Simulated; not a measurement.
System: VI₃, space group Pm-3m (No. 221) (cell built by us, not taken from a database).

The given structure:
```
CELL_PARAMETERS angstrom
5.74060 0.00000 0.00000
0.00000 5.74060 0.00000
0.00000 0.00000 5.74060
ATOMIC_POSITIONS crystal
V 0.00000 0.00000 0.00000
I 0.50000 0.00000 0.00000
I 0.00000 0.00000 0.50000
I 0.00000 0.50000 0.00000
```

Computed with an electronic-structure code: plane-wave density functional theory, PAW datasets, Gaussian smearing 0.05 eV: magnetic starts at the geometry given; energies counted from the first row's state on a like mesh; signs (u up, d down) over the magnetic atoms in order; propagation vectors in reciprocal vectors of the given cell. Level: PBE+U, collinear spin. Hubbard U_eff: V 3.25 eV.

PAW set soft_2; wave cutoff 420 eV; k mesh of first row 6×6×6.

Key: 1 = ferromagnetic (signs u); 2 = no spin polarisation; 3 = antiferromagnetic, doubled cell, propagation vector 0, 0, 1/2 (signs ud); 4 = antiferromagnetic, doubled cell, propagation vector 0, 1/2, 1/2 (signs ud); 5 = antiferromagnetic, doubled cell, propagation vector 1/2, 1/2, 1/2 (signs ud); 6 = small parallel starting moments (signs u).

Predict the energy relative to the first start of each magnetic start.

Among these starts the lowest is no. 5, at −8 meV/atom; the next, no. 4, is 2 meV/atom higher.

| magnetic start | energy relative to the first start (meV/atom) | largest moment (μB) | pressure (GPa) |
| --- | --- | --- | --- |
| no. 1 | 0 | 2.680 | 0.00 |
| no. 2 | 678 | 0.000 | −2.55 |
| no. 3 | −3 | 2.696 | −0.04 |
| no. 4 | −6 | 2.713 | −0.06 |
| no. 5 | −8 | 2.733 | −0.06 |
| no. 6 | 0 | 2.680 | 0.00 |

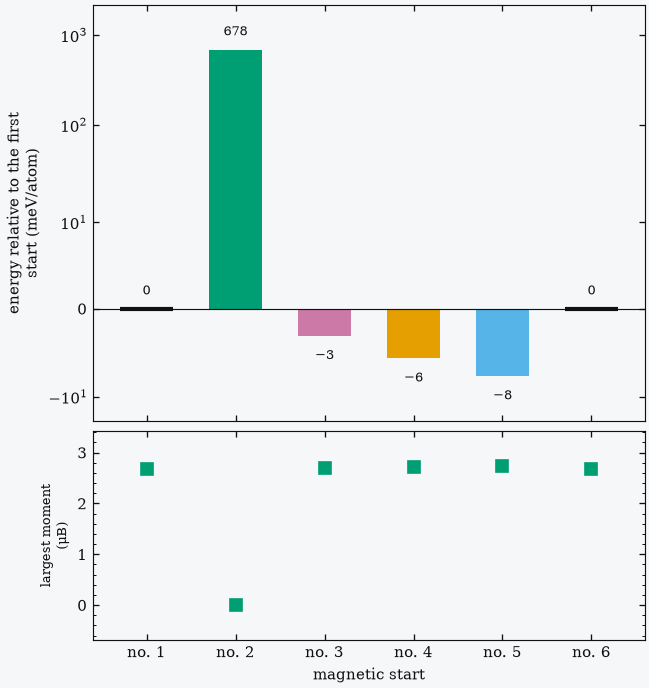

The energy axis is linear near zero and logarithmic beyond.

Timing: 6 of the runs behind this (PBE+U single point; inputs of 4 to 8 atoms) took 11 to 55 s of wall time each (median 17 s), on 2 threads of Arm Neoverse V2. Launch command: `dft run input.yaml --threads 2 --pin off --max-ram 2662MiB --backend cpu --events-out ev --progress --plain --runs-dir out`. The hosts were shared, so the times are rough. The program was a development build.
